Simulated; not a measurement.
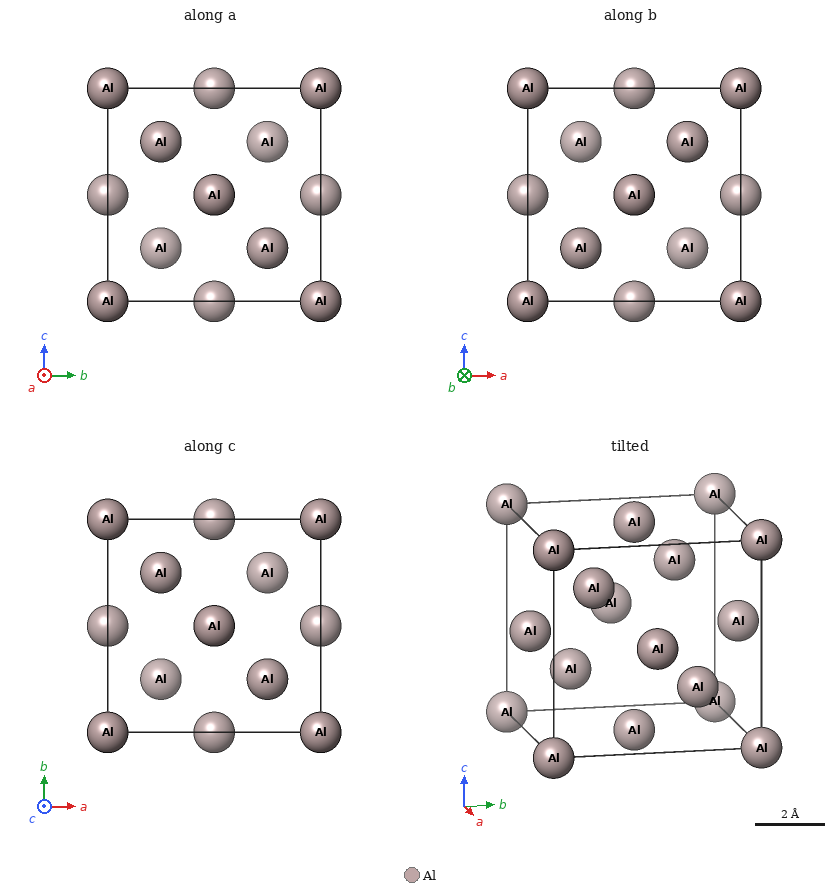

The image is a spheres-only drawing of a crystal, viewed along the a axis, along the b axis, along the c axis and slightly off an axis. The frame is the conventional unit cell; atoms at its boundary are shown with their periodic copies.

Lattice parameters: a = 6.2044 Å, b = 6.2044 Å, c = 6.2044 Å, α = 90.000°, β = 90.000°, γ = 90.000°.

### Express the structure as a CIF with its space group and independent sites.

```cif
data_structure
_symmetry_space_group_name_H-M 'F d -3 m :1'
_symmetry_Int_Tables_number 227
_cell_length_a 6.2044
_cell_length_b 6.2044
_cell_length_c 6.2044
_cell_angle_alpha 90.000
_cell_angle_beta 90.000
_cell_angle_gamma 90.000
_cell_volume 238.83
loop_
_atom_site_label
_atom_site_type_symbol
_atom_site_symmetry_multiplicity
_atom_site_Wyckoff_symbol
_atom_site_fract_x
_atom_site_fract_y
_atom_site_fract_z
_atom_site_occupancy
Al1 Al 8 a 0.2500 0.7500 0.7500 1
```

The model was built from a structure type filled with this element by a generator (whether the element takes this form wasn't checked). Earlier steps of the study may have refined or changed the cell and positions. The program was used for an electronic-structure calculation on it.

Time and hardware: the PBE equation of state behind this (2 atoms in its input) took 3.8 s of wall time on one thread (processor not recorded). The program was a development build.
